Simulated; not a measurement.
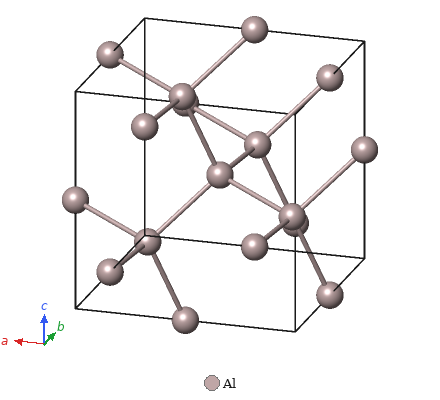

Al (Fd-3m, No. 227): the geometry given to an electronic-structure calculation, possibly off equilibrium; the starting structure was generated, so it need not be a known form of this composition.

```
Al
1.0
     5.94895    0.00000    0.00000
     0.00000    5.94895    0.00000
     0.00000    0.00000    5.94895
Al
8
Direct
  0.75000 0.75000 0.75000
  0.00000 0.50000 0.00000
  0.75000 0.25000 0.25000
  0.00000 0.00000 0.50000
  0.25000 0.75000 0.25000
  0.50000 0.50000 0.50000
  0.25000 0.25000 0.75000
  0.50000 0.00000 0.00000
```

### What will an iDPC-like image along [210] show? Simulated as the projected potential of neutral atoms (B = 0.5 Å²) blurred by a 0.69 Å probe, the thin-sample limit of integrated differential phase contrast.

The columns repeat on a centred rectangular net of 1.33 × 2.97 Å (plane group c2mm). All columns are alike (Al). The shortest distance between visible columns is 1.33 Å in projection. Along the beam the structure repeats every 13.30 Å (by the cell; the image doesn't show it).

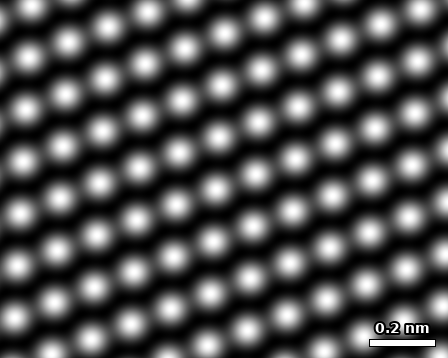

The simulated image.

Time and hardware: the run behind this (2 atoms in its input) took 1 s of wall time on 2 threads (processor not recorded). The program was a development build.
